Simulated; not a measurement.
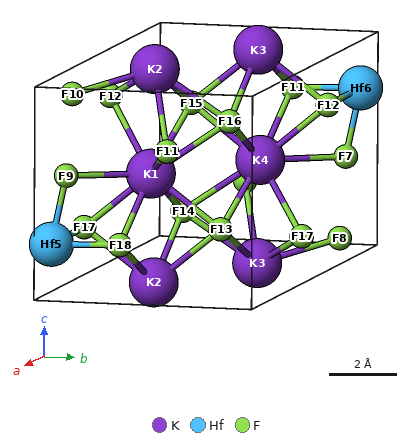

The structure as given in the input (ball-and-stick view of the cell of the calculation, seen at an oblique angle; atoms are numbered from 1 in the order of the input).

**Field-gradient calculation of K$_{2}$HfF$_{6}$ (part 1 of 2)**

The run: field-gradient calculation of K$_{2}$HfF$_{6}$ (P1, 18 atoms in the cell). Method and program: DFT, PBE, plane-wave PAW, default files, scalar-relativistic, no spin polarisation.

It belongs to a series of runs on one base structure; here: atom 4 (K) moved by 0.05 A. Figures and captions count atoms from 1; the log counts them from 0 in places.

### The input
```yaml
crystal:
  lattice:
    - [3.2616023624, -5.66770559, 0.0]
    - [3.2616023624, 5.66770559, 0.0]
    - [-0.1096500715, 0.0, 6.8301259631]
  atoms:
    - { symbol: K, position: [0.6370301464, 0.3256758994, 0.4984585606] }
    - { symbol: K, position: [0.6743241006, 0.3629698536, 0.0015414394] }
    - { symbol: K, position: [0.3256758994, 0.6370301464, 0.9984585606] }
    - { symbol: K, position: [0.3672915177, 0.6728585905, 0.4962121087] }
    - { symbol: Hf, position: [0.9498037939, 0.0501962061, 0.25] }
    - { symbol: Hf, position: [0.0501962061, 0.9498037939, 0.75] }
    - { symbol: F, position: [0.1313083754, 0.9298693395, 0.4519598951] }
    - { symbol: F, position: [0.0701306605, 0.8686916246, 0.0480401049] }
    - { symbol: F, position: [0.8686916246, 0.0701306605, 0.5480401049] }
    - { symbol: F, position: [0.9298693395, 0.1313083754, 0.9519598951] }
    - { symbol: F, position: [0.0047912905, 0.6102282979, 0.7255817552] }
    - { symbol: F, position: [0.3897717021, 0.9952087095, 0.7744182448] }
    - { symbol: F, position: [0.7185674132, 0.6948432911, 0.2775133488] }
    - { symbol: F, position: [0.3051567089, 0.2814325868, 0.2224866512] }
    - { symbol: F, position: [0.2814325868, 0.3051567089, 0.7224866512] }
    - { symbol: F, position: [0.6948432911, 0.7185674132, 0.7775133488] }
    - { symbol: F, position: [0.6102282979, 0.0047912905, 0.2255817552] }
    - { symbol: F, position: [0.9952087095, 0.3897717021, 0.2744182448] }
kpoints:
  mp_grid: { grid: [4, 4, 3] }
scf:
  occupations: { method: fermi_dirac, width: 0.02 }
hamiltonian:
  xc: pbe
  pseudopotentials: { kind: paw }
output:
  forces: true
  stress: true
  populations: true
  efg:
    quadrupole_moments_barn: { K: 0.0603, Hf: 3.365 }
    contact_densities: true
  write_density: true
  write_potential: true
  elf: true
  volumetric_format: npy
```

Machine: 4 threads of Intel Xeon @ 2.50GHz (Skylake/Cascade Lake), 189 GiB of memory available, shared host.

Launched with:
```bash
dft run input.yaml --threads 4 --pin off --max-ram 8192MiB --backend cpu --events-out ev --progress --plain --runs-dir out
```

### The program's output
```
Hf: output.efg is read without spin–orbit coupling, which moves field gradients at and beside such atoms by some per cent and up to a factor of two; PAW files take it under magnetization.noncollinear and magnetization.spin_orbit
Engine: dft, x86_64-unknown-linux-gnu
Pseudopotentials: kind: paw
Pseudopotential: K, paw, valence charge 9, recommended cutoff 420 eV (normal), K.paw
Pseudopotential: Hf, paw, valence charge 26, recommended cutoff 420 eV (normal), Hf.paw
Pseudopotential: F, paw, valence charge 7, recommended cutoff 420 eV (normal), F.paw
Functional definition: PBE
  parameter kappa = 0.804
  parameter beta = 0.06672455060314922
  exchange = pbe_x(kappa = kappa, mu = beta*pi^2/3)
  correlation = pbe_c(beta = beta)
Crystal: 18 atoms, lattice volume = 252.521 Å³
Basis set: ecut = 420 eV, 4899 PW (Γ), exchange–correlation on 90×90×96 points (8 copies of the dense FFT grid, shifted against one another)
Bands: 104, of which v1, the nominal top of the filled ones, is band 86 counted from 1 (85 counted from 0)
Symmetry: 1 space group operations
Space group: P1 (ITA 1), of the structure as read, at distance tolerance 6.3e-5 Å
k-points: 26 of 48 (time reversal used)
Non-local potential: K, projectors of the file, l = 0: 3, l = 1: 2, l = 2: 2
Non-local potential: Hf, projectors of the file, l = 0: 3, l = 1: 2, l = 2: 2, l = 3: 3
Non-local potential: F, projectors of the file, l = 0: 2, l = 1: 2, l = 2: 1
PAW form: soft (Blöchl's): semilocal exchange-correlation on the pseudo side does not see the compensation charge
PAW one-centre angular grid: K, 110 points (default); XC on 64 Gauss nodes
PAW one-centre angular grid: Hf, 590 points (default); XC on 64 Gauss nodes
PAW one-centre angular grid: F, 110 points (default); XC on 64 Gauss nodes
Initial density: superposition of atomic densities (neutral atoms: chi_scale 0, normalization atom), corrected by the library's trained network
Initial wavefunctions: pseudopotential atomic-orbital guess
Functional: x = pbe(κ = 0.804, μ = 0.2195149727645171), c = pbe(β = 0.06672455060314922)
SCF iter   1: F=—  HF=-47322.042518 eV  |F-HF|=—  |Δ(HF+E_count)|=         —  Δρ=1.57e-3  dr2=4.34e-3  ethr=1.77e-3  ⟨swp⟩=6.0  Hψ=9894  notcnv=0  defer=21
preconditioner: auto → Resta (q_TF=auto, 2.559 Å⁻¹)  ε∞=3.5  [insulator: Δε(μ)=6.456 eV  Ē_g=19.138 eV  σ=0.020 eV  W_gap=1.00  n_scr=70 (ndim 8)  ℏωp=30.3 eV  f_vac=0.127  D(μ)=0.00/eV (n_scr^D=0)  ε∞_Penn≈3.5]
SCF iter   2: F=—  HF=-47322.046005 eV  |F-HF|=—  |Δ(HF+E_count)|=   3.49e-3  Δρ=7.78e-4  dr2=1.06e-3  ethr=2.52e-6  ⟨swp⟩=2.6  Hψ=5653  notcnv=0  defer=353
SCF iter   3: F=—  HF=-47322.046525 eV  |F-HF|=—  |Δ(HF+E_count)|=   5.20e-4  Δρ=3.15e-4  dr2=2.27e-4  ethr=6.17e-7  ⟨swp⟩=2.0  Hψ=4580  notcnv=0  defer=353
SCF iter   4: F=—  HF=-47322.046517 eV  |F-HF|=—  |Δ(HF+E_count)|=   7.88e-6  Δρ=8.46e-5  dr2=1.94e-5  ethr=1.32e-7  ⟨swp⟩=2.0  Hψ=4587  notcnv=0  defer=353
SCF iter   5: F=—  HF=-47322.046504 eV  |F-HF|=—  |Δ(HF+E_count)|=   1.29e-5  Δρ=2.79e-5  dr2=2.88e-6  ethr=1.13e-8  ⟨swp⟩=2.0  Hψ=4494  notcnv=0  defer=353
SCF iter   6: F=—  HF=-47322.046504 eV  |F-HF|=—  |Δ(HF+E_count)|=   1.80e-7  Δρ=2.40e-5  dr2=9.65e-7  ethr=1.68e-9  ⟨swp⟩=2.0  Hψ=4587  notcnv=0  defer=353
SCF iter   7: F=-47322.046503 eV  HF=-47322.046503 eV  |F-HF|=1.06e-7  |Δ(HF+E_count)|=   6.31e-7  Δρ=7.07e-6  dr2=8.18e-8  ethr=5.81e-11  ⟨swp⟩=12.4  Hψ=22835  notcnv=0
SCF 1 converged in 7 iterations: F = -47322.046503 eV  dr2 = 8.18e-8
  greatest PAW one-centre occupation: 0.999 electrons in one spin orbital (limit 2), on the Hf atom at site 4 (counted from 0), in its partial waves of l = 0
SCF converged after 7 iterations
Free energy (F): -47322.046503 eV
Harris-Foulkes:  -47322.046503 eV  (|F-HF|=1.06e-7)
Internal energy: -47322.046503 eV  (E = F + TS)
E sigma→0 (E₀):  -47322.046503 eV
Fermi energy:    7.678655 eV
--- Per-component energies (eV) ---
  E_band       = -1119.901951
  E_kinetic    = 4340.538234
  E_local      = -25444.903093  (includes V_loc(G=0)·N_el)
  E_nonlocal   = -1554.777970
  E_hartree    = 11008.497753
  E_xc         = -2102.458547
  E_vxc        = -2424.776988  (∫ρ·V_xc dr)
  E_paw        = -19386.106758  (= ΣΔE_a)
  E_vpaw       = 1947.007222  (= ΣTr[D̂ρ^β])
  E_aug_tail   = 0.024837  (compensation charges beyond the density's cutoff)
  E_ewald      = -14182.860959
  E_smearing   = -0.000000  (= −TS)
  E_closure    = -0.000000  (closes the sum)
  Σ components = -47322.046503   (vs F -47322.046503, Δ=0.00e0)
--- Forces (eV/Å), atoms counted from 1 ---
  atom   1  K     -0.00340044    -0.02029920     0.02297400
  atom   2  K      0.00246244    -0.00199533    -0.01997724
  atom   3  K     -0.00365673     0.00933178    -0.04544193
  atom   4  K     -0.04459427     0.10618917     0.12476372
  atom   5  Hf     0.02823865    -0.02570547    -0.00795561
  atom   6  Hf     0.00574891    -0.05334285    -0.01632260
  atom   7  F     -0.00821239    -0.00048224     0.00029357
  atom   8  F      0.00627894     0.00272154     0.00049638
  atom   9  F      0.00216357     0.00611788    -0.02842954
  atom  10  F     -0.00835194     0.00450747     0.02640595
  atom  11  F      0.02448825    -0.02486243    -0.01498201
  atom  12  F     -0.01180613    -0.01914645    -0.01029919
  atom  13  F      0.00893539    -0.02071070    -0.01879579
  atom  14  F      0.00175655    -0.00042226     0.00801677
  atom  15  F     -0.00267342     0.00684698    -0.00068122
  atom  16  F      0.00372884     0.00602814    -0.00660250
  atom  17  F      0.01280985     0.01460767    -0.00638972
  atom  18  F     -0.01392245     0.01062558    -0.00710650
  max |Σ_I F_I| component: 3.35e-5 eV/Å
--- Stress (GPa, compression-positive) ---
        3.658892      -0.015518      -0.019909
       -0.015518       3.521715      -0.036634
       -0.019910      -0.036634       4.066904
  P = ⅓ Tr σ = 3.7492 GPa (37.492 kbar)
--- PAW observables at the nuclei: V_zz in 10²¹ V/m², potentials from the cell's mean, atoms counted from 1 ---
  atom   1  K  V_zz =    -1.114856   η = 0.2158   by run symmetry: allowed   C_q = -1.6255 MHz
            electrostatic potential = -2067.364383 V   contact ρ = 34766.553247 e/Å³
  atom   2  K  V_zz =    -1.094371   η = 0.1829   by run symmetry: allowed   C_q = -1.5956 MHz
            electrostatic potential = -2067.368123 V   contact ρ = 34766.552343 e/Å³
  atom   3  K  V_zz =    -1.102094   η = 0.1754   by run symmetry: allowed   C_q = -1.6069 MHz
            electrostatic potential = -2067.369249 V   contact ρ = 34766.553488 e/Å³
  atom   4  K  V_zz =    -1.179888   η = 0.2324   by run symmetry: allowed   C_q = -1.7203 MHz
            electrostatic potential = -2067.356918 V   contact ρ = 34766.546806 e/Å³
  atom   5  Hf V_zz =   +21.771935   η = 0.9512   by run symmetry: allowed   C_q = +1771.4809 MHz
            electrostatic potential = -14170.539061 V   contact ρ = 7528548.719515 e/Å³
  atom   6  Hf V_zz =   +21.985559   η = 0.9525   by run symmetry: allowed   C_q = +1788.8624 MHz
            electrostatic potential = -14170.565878 V   contact ρ = 7528548.640059 e/Å³
  atom   7  F  V_zz =    +5.600310   η = 0.8646   by run symmetry: allowed
            electrostatic potential = -737.745658 V   contact ρ = 3127.126893 e/Å³
  atom   8  F  V_zz =    +5.604221   η = 0.8614   by run symmetry: allowed
            electrostatic potential = -737.734842 V   contact ρ = 3127.117341 e/Å³
  atom   9  F  V_zz =    +5.609984   η = 0.8536   by run symmetry: allowed
            electrostatic potential = -737.730887 V   contact ρ = 3127.120175 e/Å³
  atom  10  F  V_zz =    +5.609941   η = 0.8583   by run symmetry: allowed
            electrostatic potential = -737.735017 V   contact ρ = 3127.120047 e/Å³
  atom  11  F  V_zz =    +5.478327   η = 0.4205   by run symmetry: allowed
            electrostatic potential = -738.758769 V   contact ρ = 3127.016888 e/Å³
  atom  12  F  V_zz =    +5.486229   η = 0.4241   by run symmetry: allowed
            electrostatic potential = -738.754129 V   contact ρ = 3127.012687 e/Å³
  atom  13  F  V_zz =    +4.936008   η = 0.8102   by run symmetry: allowed
            electrostatic potential = -738.605315 V   contact ρ = 3127.108110 e/Å³
  atom  14  F  V_zz =    +4.930788   η = 0.8094   by run symmetry: allowed
            electrostatic potential = -738.614061 V   contact ρ = 3127.115152 e/Å³
  atom  15  F  V_zz =    +4.923119   η = 0.8240   by run symmetry: allowed
            electrostatic potential = -738.647001 V   contact ρ = 3127.123814 e/Å³
  atom  16  F  V_zz =    +4.908940   η = 0.8286   by run symmetry: allowed
            electrostatic potential = -738.642560 V   contact ρ = 3127.123091 e/Å³
  atom  17  F  V_zz =    +5.470454   η = 0.4112   by run symmetry: allowed
            electrostatic potential = -738.705666 V   contact ρ = 3126.998032 e/Å³
  atom  18  F  V_zz =    +5.480289   η = 0.4090   by run symmetry: allowed
            electrostatic potential = -738.716075 V   contact ρ = 3127.003869 e/Å³
--- Band table (eV; the first three rows and the last of 26) ---
  k-point 0: bands = ["-55.1720", "-55.1445", "-24.2474", "-24.0090", "-23.9843", "-23.9736", "-23.9181", "-23.9043", "-21.4363", "-21.3691", "-21.3471", "-21.3035", "-16.8565", "-16.2187", "-16.1757", "-16.0519", "-15.7461", "-15.6502", "-15.2799", "-15.2239", "-15.1952", "-15.1422", "-15.0758", "-15.0240", "-5.2739", "-5.1535", "-5.1199", "-5.0942", "-5.0569", "-5.0508", "-5.0433", "-5.0254", "-5.0194", "-5.0182", "-5.0102", "-5.0071", "-4.9970", "-4.9879", "-4.9842", "-4.9634", "-4.9556", "-4.9432", "-4.8723", "-4.8507", "-4.8375", "-4.8241", "-4.7773", "-4.7199", "-4.6677", "-4.5917", "0.3069", "0.3894", "0.5106", "1.1059", "1.2531", "1.4283", "1.5500", "1.6485", "1.7219", "2.0584", "2.0683", "2.1757", "2.2628", "2.3659", "2.5454", "2.6828", "2.7063", "2.8739", "2.9403", "2.9717", "3.1185", "3.1734", "3.2371", "3.2546", "3.4025", "3.5222", "3.6602", "3.6766", "3.7610", "3.8015", "3.9047", "3.9345", "3.9419", "4.0677", "4.2230", "4.2996", "10.9224", "11.3213", "12.0473", "12.0492", "12.0966", "12.8969", "13.3310", "13.7918", "13.9143", "13.9400", "14.0512", "14.6528", "15.0124", "15.0573", "15.1480", "15.6272", "15.7450", "15.7839"]
  k-point 1: bands = ["-55.1719", "-55.1447", "-24.1835", "-24.0371", "-24.0069", "-23.9782", "-23.9457", "-23.8917", "-21.4146", "-21.3695", "-21.3529", "-21.3197", "-16.6815", "-16.3123", "-16.2003", "-16.1597", "-15.6981", "-15.6494", "-15.2781", "-15.2259", "-15.1932", "-15.1420", "-15.0748", "-15.0273", "-5.1352", "-5.1079", "-5.0966", "-5.0580", "-5.0566", "-5.0437", "-5.0389", "-5.0276", "-5.0249", "-5.0198", "-5.0124", "-5.0091", "-4.9946", "-4.9864", "-4.9765", "-4.9718", "-4.9450", "-4.9326", "-4.8736", "-4.8581", "-4.8317", "-4.8230", "-4.7873", "-4.7703", "-4.7598", "-4.7367", "0.4013", "0.7036", "0.9417", "0.9491", "1.2455", "1.3910", "1.4720", "1.5255", "1.6033", "1.7437", "1.8867", "2.1762", "2.2960", "2.4237", "2.6696", "2.7149", "2.7926", "2.8499", "2.9429", "2.9709", "3.0984", "3.1458", "3.1952", "3.2002", "3.4125", "3.4606", "3.5516", "3.6147", "3.7510", "3.8516", "3.8838", "3.9360", "3.9875", "4.0559", "4.2497", "4.2985", "11.0523", "11.2441", "12.1518", "12.2467", "12.6587", "13.0173", "13.1744", "13.8030", "13.8200", "14.0488", "14.1380", "14.2654", "14.9782", "15.4382", "15.4546", "15.6036", "15.7388", "15.9262"]
```

Timing: the run behind this (18 atoms in its input) took 44 s (wall time) on 4 threads of Intel Xeon at 2.5 GHz (Skylake/Cascade Lake). The machine was shared, and the program was a development build.
